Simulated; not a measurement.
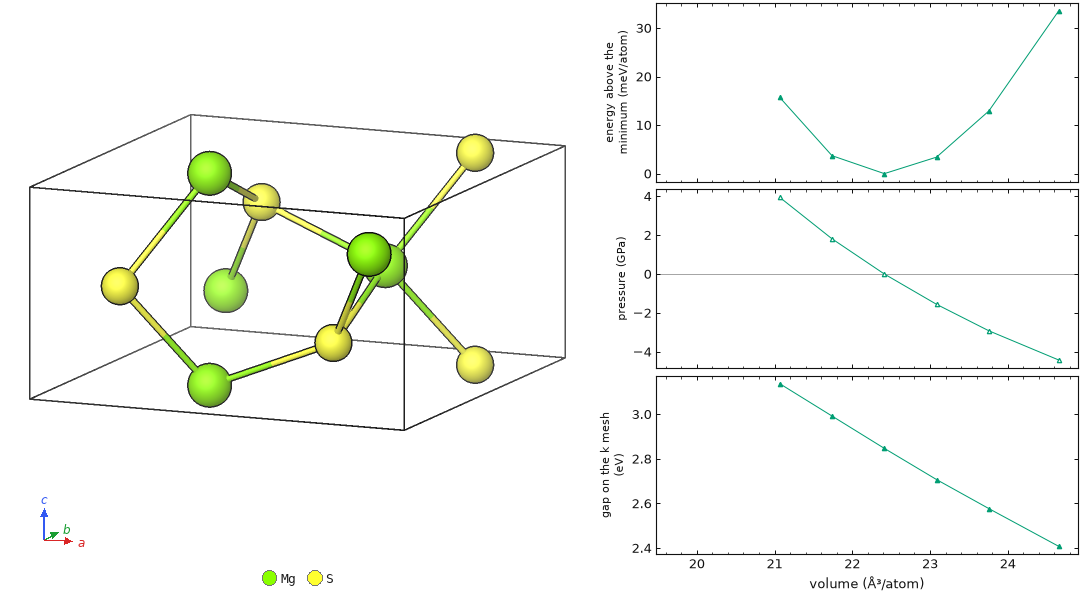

Plotted: energy above the minimum, pressure and gap on the k mesh against volume for MgS, space group P4_12_12 (No. 92) (cell built by us, not taken from a database). The conventional cell is drawn beside the plot.

Cell as given: a = 6.968 Å, b = 6.968 Å, c = 3.693 Å, α = 90.00°, β = 90.00°, γ = 90.00°; 8 atoms.

Computed with an electronic-structure code: third-order Birch-Murnaghan fit to density functional energies at scaled volumes of the given relaxed cell, shape and atoms relaxed at each volume (as far as symmetry leaves them free); energies count from the fitted minimum; plane waves with PAW datasets, Γ-centred k mesh. Level: PBE, no spin polarisation.

wave cutoff 420 eV; k mesh 4×4×6; occupations Gaussian; smearing width 0.02 eV.

The points at volume 19.722 Å³/atom and 20.395 Å³/atom are left out of the plot. What values does the calculation give there?

```
volume (Å³/atom)  energy above the minimum (meV/atom)  pressure (GPa)  gap on the k mesh (eV)
          19.722                                 70.1            9.30                   3.437
          20.395                                 37.3            6.41                   3.288
```

Wall time of the runs with 8 atoms in the input, where recorded: PBE fixed-volume relaxation (7 runs), 32 to 68 s each; PBE cell relaxation, 59 s. They ran on one thread of Arm Neoverse V1. This isn't a like-for-like benchmark. The hosts were shared with other jobs. The program was a development build.
